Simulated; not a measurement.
Input

```
crystal:
  lattice:
    - [4.6247156658, 0.0, 0.0]
    - [-2.3123578329, 4.0051212519, 0.0]
    - [0.0, 0.0, 7.6100694307]
  atoms:
    - { symbol: In, position: [0.3333333333, 0.6666666667, 0.0004896608] }
    - { symbol: In, position: [0.6666666667, 0.3333333333, 0.5004896608] }
    - { symbol: Sb, position: [0.3333333333, 0.6666666667, 0.3745103392] }
    - { symbol: Sb, position: [0.6666666667, 0.3333333333, 0.8745103392] }
kpoints:
  mp_grid: { grid: [6, 6, 4] }
  band_path:
    path:
      - [0.0, 0.0, 0.0]
      - [0.5, 0.0, 0.0]
      - [0.3333333333, 0.3333333333, 0.0]
      - [0.0, 0.0, 0.5]
      - [0.5, 0.0, 0.5]
      - [0.3333333333, 0.3333333333, 0.5]
      - [0.0, 0.0, -0.03304]
    npoints: 1
hamiltonian:
  xc: r2scan
scf:
  occupations: { method: fermi_dirac, width: 0.02 }
  n_extra_bands: 5
output:
  forces: true
  stress: true
  eigenvalues: true
  write_density: true
  write_potential: true
  elf: true
  volumetric_format: npy
```

Command:

```sh
dft run input.yaml --threads 4 --pin off --max-ram 4608MiB --backend cpu --events-out ev --progress --plain --runs-dir out
```

Below, planes, directions and counts refer to the conventional cell (a = 4.62 Å, b = 4.62 Å, c = 7.61 Å, α = 90.00°, β = 90.00°, γ = 120.00°).

Space group P6₃mc; started from the wurtzite prototype, which need not be the ambient phase.

Level of theory: DFT, r2SCAN, plane waves, PAW.

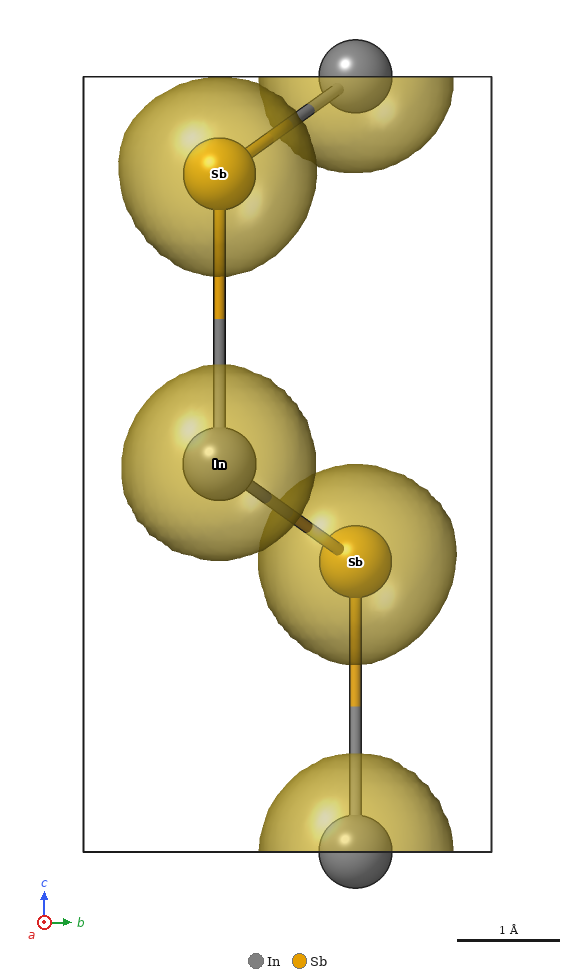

InSb. Isosurface of the valence pseudo-density at 0.6 e/Å³ (yellow), seen along the a axis. Sticks mark near contacts.

The density is the valence pseudo-density of a PAW calculation; it isn't the true density close to the nuclei.

How is the density connected at this value?

Answer. At this value the density breaks into separate islands; it holds about 70 % of the electrons treated as valence (semicore included). It bridges none of the near contacts. It is pinched off along the shortest In–Sb (2.84 Å) contacts. On the grid the lowest density along these lines, outside the cores, is 0.35 e/Å³ (In–Sb, 2.84 Å).

Time and hardware: the r2SCAN single point behind this (4 atoms in its input) took 12 s (wall time) on 4 threads of Intel Xeon at 2.5 GHz (Skylake/Cascade Lake), with a peak memory of 0.74 GiB. The host was shared, and the program was a development build.
